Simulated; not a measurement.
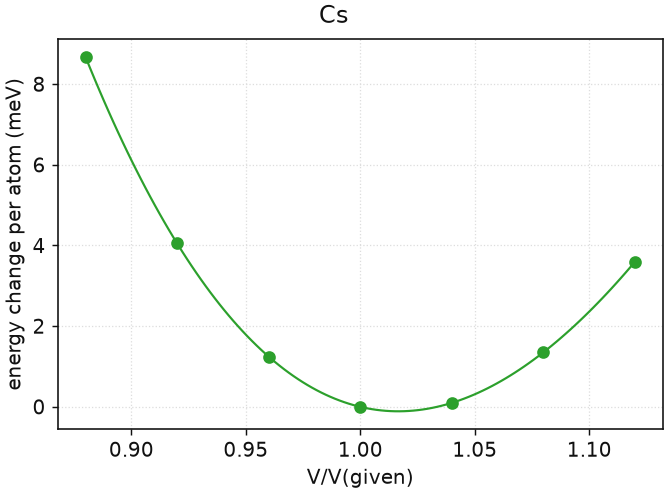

The figure shows the energy change per atom against V/V(given) for Cs, space group Fd-3m (No. 227).

The given structure:
```cif
data_structure
_symmetry_space_group_name_H-M 'P 1'
_symmetry_Int_Tables_number 1
_cell_length_a 7.8217
_cell_length_b 7.8217
_cell_length_c 7.8217
_cell_angle_alpha 60.000
_cell_angle_beta 60.000
_cell_angle_gamma 60.000
_cell_volume 338.37
loop_
_atom_site_label
_atom_site_type_symbol
_atom_site_fract_x
_atom_site_fract_y
_atom_site_fract_z
_atom_site_occupancy
Cs1 Cs 0.12500 0.12500 0.12500 1
Cs2 Cs 0.87500 0.87500 0.87500 1
```

Computed with an electronic-structure code: plane-wave DFT, scalar-relativistic PAW made under PBE with cores redone for the functional, no dispersion; the given relaxed cell is scaled uniformly, energy at zero smearing counts from the unscaled cell, pressure at the given Fermi-Dirac smearing is positive in compression. Level: PBEsol, no spin polarisation.

- wave cutoff: 420 eV
- smearing width: 0.1 eV
- k mesh: 6×6×6

V(given) is 169.18 Å³/atom.

How stiff is the solid, and where is its volume at rest?

Answer. A third-order Birch–Murnaghan fit gives V0 = 171.99 Å³/atom, B0 = 0.758 GPa.

The computed values:

| V/V(given) | energy change per atom (meV) |
| --- | --- |
| 0.88 | 8.67 |
| 0.92 | 4.05 |
| 0.96 | 1.24 |
| 1.00 | 0.00 |
| 1.04 | 0.10 |
| 1.08 | 1.35 |
| 1.12 | 3.60 |

Cost: 7 timed runs behind this (PBEsol equation of state; inputs of 2 atoms) took 2.3 to 3.5 s of wall time each (median 2.6 s), on 2 threads (processor not recorded). The program was a development build.
